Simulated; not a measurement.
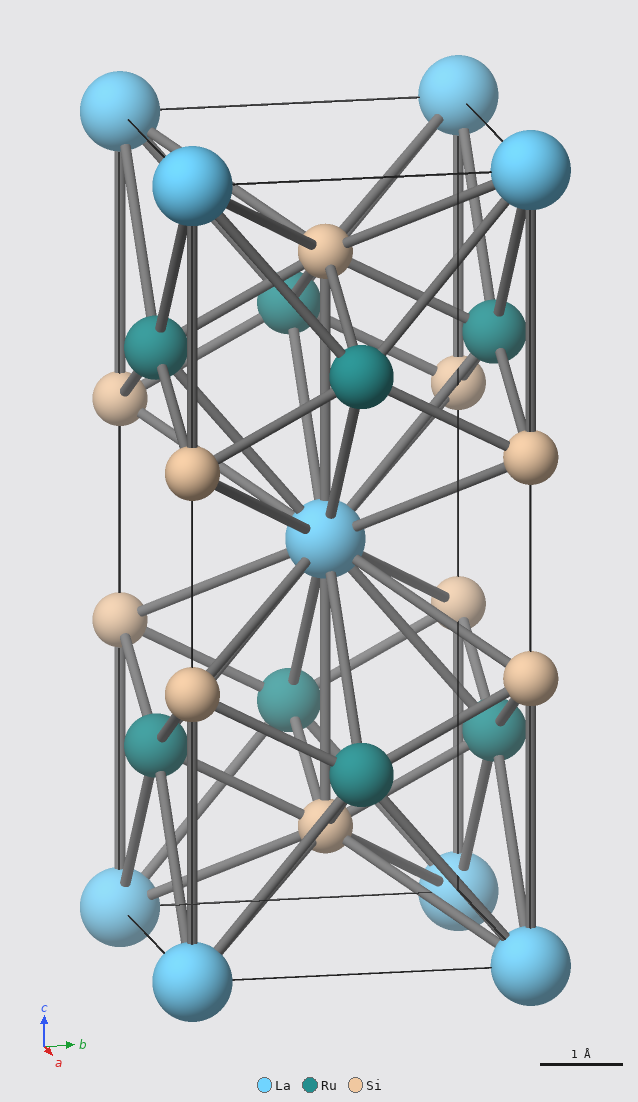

A ball-and-stick rendering, viewed slightly off an axis. The edges of the conventional unit cell are marked.

LaSi$_{2}$Ru$_{2}$, ThCr₂Si₂ type, space group I4/mmm (No. 139), a = 4.239 Å, b = 4.239 Å, c = 9.997 Å, α = 90.00°, β = 90.00°, γ = 90.00°. Source of the structure: a structure type known for this compound. Earlier steps of the study may have refined or changed the cell and positions. It was the input of a calculation with the program.

This one geometry was computed with an electronic-structure code (DFT, plane waves, PAW) at four levels of theory: r2SCAN, LDA, PBE with spin-orbit coupling and PBEsol.

Which level gives the highest pressure at this volume, and what does that say about its equilibrium volume?

Answer. Highest: PBE with spin-orbit coupling (0.0 GPa), which points to the largest equilibrium volume. Lowest, with the smallest volume: LDA (-7.9 GPa). Levels within 0.5 GPa of each other can't be told apart.

How does the band gap change with the level of theory?

Answer. All levels give a metal.

Collect the results in a table.

Answer.
| level | cutoff (eV) | k-mesh of the run's cell | gap (eV) | pressure (GPa) |
| --- | --- | --- | --- | --- |
| r2SCAN | 500 | 10×10×10 | metal | -1.8 |
| LDA | 420 | 10×10×10 | metal | -7.9 |
| PBE with spin-orbit coupling | 420 | 10×10×10 | metal | 0.0 |
| PBEsol | 420 | 10×10×10 | metal | -4.8 |

Gaps are taken on the k-mesh or band path of each run.

Wall-clock times with 5 atoms in the input: LDA single point, 5.5 s; PBEsol single point, 5.6 s; r2SCAN single point, 14 s; PBE single point with spin-orbit coupling, 57 s. They ran on 4 threads of Arm Neoverse V1. The times give a sense of scale, and aren't a controlled comparison. The hosts were shared, so the times are rough. The program was a development build.
